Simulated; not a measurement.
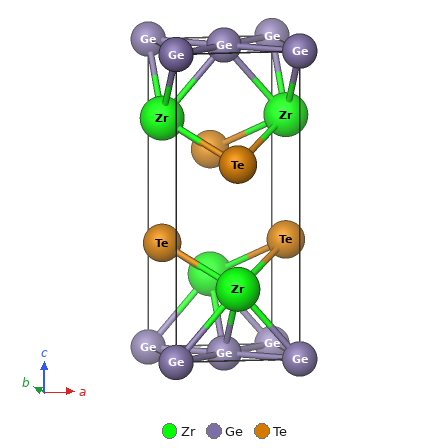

System: ZrGeTe, space group P4/nmm (No. 129) (cell built by us, not taken from a database). The picture shows the cell.

Input of the run:
```
crystal:
  lattice:
    - [3.8144656401, 0.0, 0.0]
    - [0.0, 3.8144656401, 0.0]
    - [0.0, 0.0, 9.3373218916]
  atoms:
    - { symbol: Zr, position: [0.5, 0.0, 0.2316596679] }
    - { symbol: Zr, position: [0.0, 0.5, 0.7683403321] }
    - { symbol: Ge, position: [0.0, 0.0, 0.0] }
    - { symbol: Ge, position: [0.5, 0.5, 0.0] }
    - { symbol: Te, position: [0.5, 0.0, 0.636875592] }
    - { symbol: Te, position: [0.0, 0.5, 0.363124408] }
basis:
  ecutwfc: 420
  ecutrho_ratio: 4
kpoints:
  mp_grid: { grid: [8, 8, 4] }
hamiltonian:
  xc: pbe
scf:
  occupations: { method: gaussian, width: 0.05 }
output:
  forces: true
  stress: true
  eigenvalues: true
elastic:
  mode: relaxed_ion
  stencil: two_point
```

Command:
```bash
dft run input.yaml --threads 4 --pin off --max-ram 7168MiB --backend cpu --events-out ev --progress --plain --runs-dir out
```

Calculation: plane-wave density functional theory, PAW datasets, Gaussian smearing 0.05 eV: elastic constants from the stress of strained cells with relaxed atoms, Voigt order in the Cartesian frame of the cell vectors, engineering shear strains. Level: PBE, no spin polarisation.

```csv
setting,value
PAW set,soft_2
wave cutoff,420 eV
k mesh,8×8×4
```

What does the calculation give for the linear compressibility under hydrostatic pressure as a function of direction in the xy, xz and yz planes?

The linear compressibility is 0.464, 0.464 and 21.1 1/TPa along x, y and z. Over all directions E runs from 29 to 166 GPa, a ratio of 5.8, a strong anisotropy. E is 129 GPa along x, 129 GPa along y and 29 GPa along z, and 127 GPa along the body diagonal x + y + z. The Hill averages are K = 59 GPa and G = 46 GPa, Poisson's ratio 0.19; K/G = 1.27.

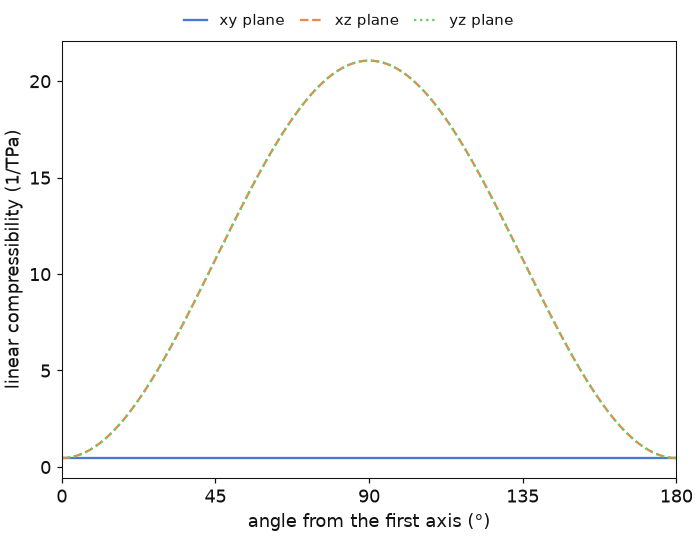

The PBE elastic-constant run behind this (6 atoms in its input) needed 98 s of wall time on 4 threads of AMD EPYC 9R45 (Zen 5), with a peak memory of 0.97 GiB. The host was shared, and the program was a development build.
